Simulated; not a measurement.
System: fluorite-type ZrO2, space group Fm-3m (No. 225), 3 atoms in the primitive cell, relaxed with r2SCAN.

```
Zr O
1.0
     0.00000    2.54471    2.54471
     2.54471    0.00000    2.54471
     2.54471    2.54471    0.00000
Zr O
1 2
Direct
  0.00000 0.00000 0.00000
  0.25000 0.25000 0.25000
  0.75000 0.75000 0.75000
```

PBE, built-in PAW set, no spin polarisation, no spin-orbit coupling, 8×8×8 k mesh, 420 eV cutoff.

What does the calculation give for the electronic structure? The path is Γ–X–U|K–Γ–L–W–X.

The material is gapped. The gap along this path is 3.36 eV and indirect, from the valence-band top at X to the conduction-band bottom at Γ; the smallest direct gap is 3.80 eV, at X. The top valence level at X is a single band, not degenerate (spin aside). The top valence band spans 1.6 eV and the lowest conduction band 1.1 eV. The direct gaps are 4.65 eV at W, 5.64 eV at L and 3.80 eV at X.

LDA, GGA and most meta-GGA functionals understate gaps. The cell is at 4 GPa in this functional. The usual form of ZrO2 is monoclinic (baddeleyite).

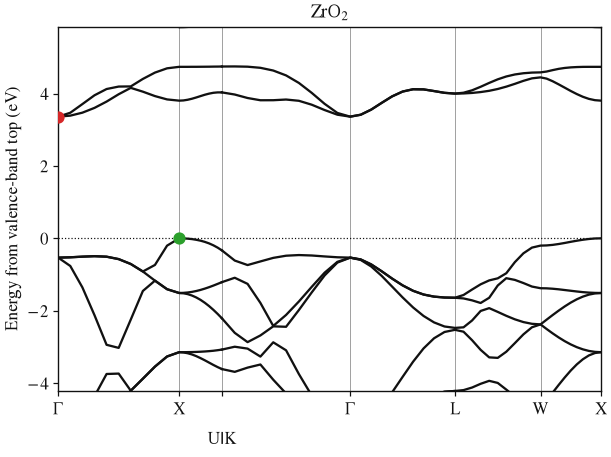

Band structure. Energies are counted from the top of the valence band.

Time and hardware: the PBE band structure behind this (3 atoms in its input) took 1.2 s of wall time on 2 threads of Arm Neoverse V1. Command: `dft run input.yaml --threads 2 --pin off --max-ram 2211MiB --backend cpu --events-out ev --progress --plain --runs-dir out`. The host was shared, so the time is rough. The program was a development build.
